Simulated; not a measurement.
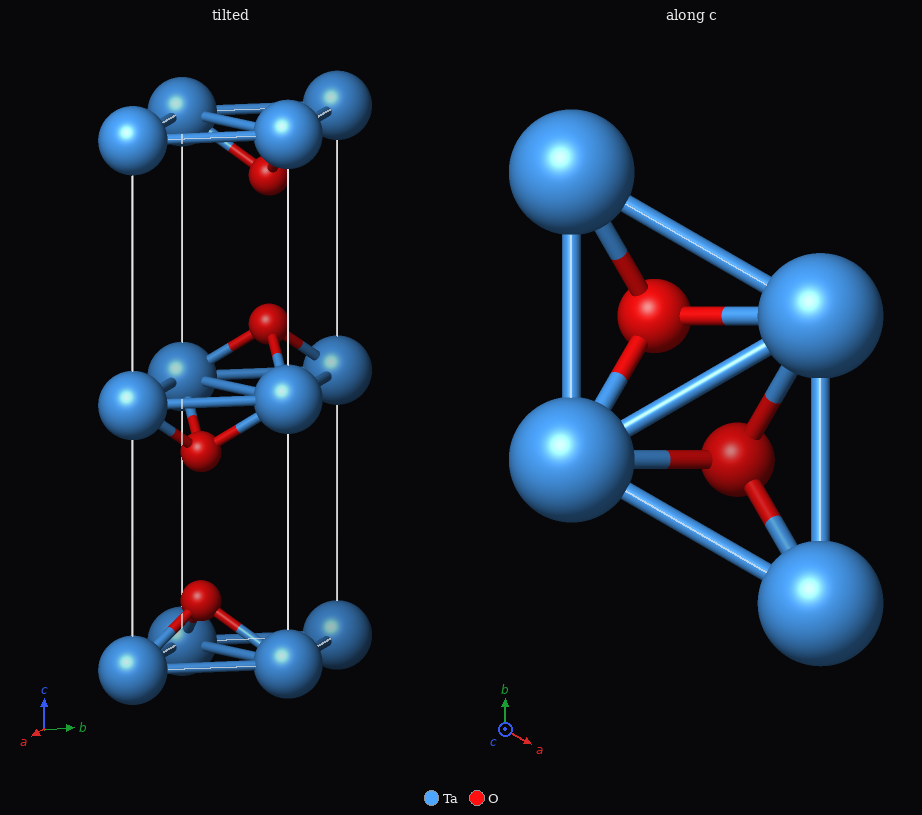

Drawn in the ball-and-stick manner and seen slightly off an axis and along the c axis. The lines enclose the conventional unit cell; boundary atoms appear with their images. Cell: a = 3.03 Å, b = 3.03 Å, c = 10.30 Å, α = 90.00°, β = 90.00°, γ = 120.00°.

Starting structure: a structure type filled with these elements by a generator (whether the compound takes this form wasn't checked). Earlier steps of the study may have refined or changed the cell and positions. An electronic-structure calculation with the program was run on it.

Characterise what is shown.

Formula: TaO$_{2}$. Its lattice is primitive hexagonal, its space group P6_3/mmc (No. 194). Cell content: 2 Ta, 4 O, that is 2 formula units. Ta bonds to six Ta and six O (about 3.0 Å to Ta, 2.1 Å to O). O bonds to three Ta in a trigonal pyramidal arrangement at about 2.1 Å. The bonds build TaO2 layers parallel to (001).

Electronic-structure method: DFT PBE+D3(BJ), scalar-relativistic, plane waves, PAW. Parameters: a 420 eV plane-wave basis, k-point mesh 15×15×4, Gaussian smearing of 0.1 eV, no spin polarisation.

Is it conducting or gapped at this level?

A metal: bands cross the Fermi level.

How charged are the atoms, by the Bader scheme?

Ta +2.43 e; O -1.22 e.

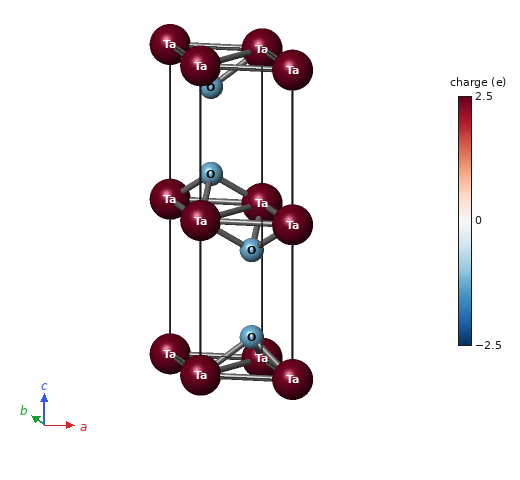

The atoms coloured by those charges. The run's cell of 6 atoms is drawn.

Does the calculation find this structure at rest?

Yes. All forces vanish to within 0.01 eV/Å. The pressure is 0.0 GPa, close to zero.

Cost: the PBE+D3(BJ) single point behind this (6 atoms in its input) took 65 s on one thread of Intel Xeon 6975P-C (Granite Rapids), with a peak memory of 0.58 GiB. Launch command: `dft run input.yaml --threads 1 --pin off --max-ram 2048MiB --backend cpu --events-out ev --progress --plain --runs-dir out`. The host was shared, and the program was a development build.
